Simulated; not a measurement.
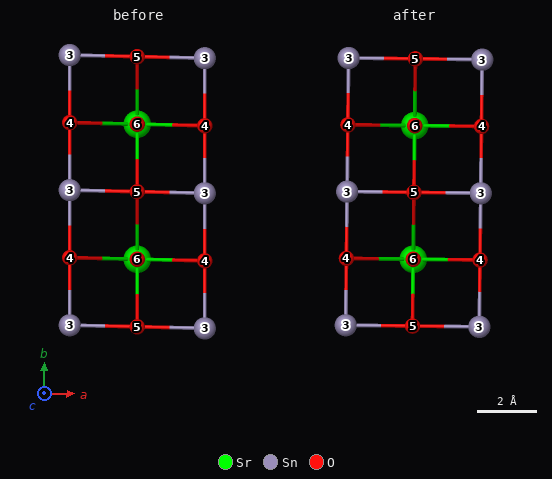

The structure of solid Sr2SnO3 (a generated structure, set up in Cmmm) before (left) and after (right) a relaxation, at one scale.

Style: ball-and-stick. Shown: the cell of the calculation, repeated 1 × 2 × 1 with one cell outlined, along the c axis.

The calculation used an electronic-structure code, DFT PBE, scalar-relativistic, plane waves, PAW.

Input file:
```yaml
crystal:
  lattice:
    - [3.2330421711, -3.3082876481, 0.0]
    - [3.2330421711, 3.3082876481, 0.0]
    - [0.0, 0.0, 8.3217436623]
  atoms:
    - { symbol: Sr, position: [0.5, 0.5, 0.7517683263] }
    - { symbol: Sr, position: [0.5, 0.5, 0.2482316737] }
    - { symbol: Sn, position: [0.0, 0.0, 0.0] }
    - { symbol: O, position: [0.0, 0.5, 0.0] }
    - { symbol: O, position: [0.5, 0.0, 0.0] }
    - { symbol: O, position: [0.5, 0.5, 0.0] }
basis:
  ecutwfc: 420
kpoints:
  mp_grid: { grid: [8, 8, 6] }
hamiltonian:
  xc: pbe
scf:
  occupations: { method: gaussian, width: 0.1 }
output:
  forces: true
  stress: true
  eigenvalues: true
  write_density: true
  write_potential: true
  elf: true
  volumetric_format: npy
relax:
  adjacent_minimum: "off"
  f_tol: 0.01
  max_steps: 80
  cell: { stress_tol: 0.05 }
```

Command:
```bash
dft run input.yaml --threads 1 --pin off --max-ram 2560MiB --backend cpu --events-out ev --progress --plain --runs-dir out
```

**What changed between the two?**

Over 4 accepted moves (6 points after the start) the energy falls by 26.1 meV per cell of the calculation. Largest force component: 0.44 eV/Å at the start, under 0.0001 eV/Å at the end. Pressure: 0.14 GPa at the start and 0.00 GPa at the end. At 2 points the geometry stayed and the basis and grid were re-selected for the new cell (energy shift of 2.3 meV per cell of the calculation at most each time). The largest moves relative to the cell, 0.018 Å, are those of Sr1 and Sr2. Sr2 goes along +c. O and Sn stay in place. Cell: a = b 4.626 → 4.576 Å (−1.1 %), c 8.322 → 8.389 Å (+0.8 %), γ 91.3° → 90.1°. Volume −1.3 %. Among the contacts that change: Sr1–O6 2.066 → 2.100 Å, Sn3–O4 2.313 → 2.288 Å, Sr1–O4 3.101 → 3.106 Å. The space group, which depends on the tolerance, stays Cmmm (No. 65).

The PBE cell relaxation behind this (6 atoms in its input) needed 1.7 min of wall time on one thread of Intel Xeon 6975P-C (Granite Rapids), with a peak memory of 0.69 GiB. The host was shared, and the program was a development build.
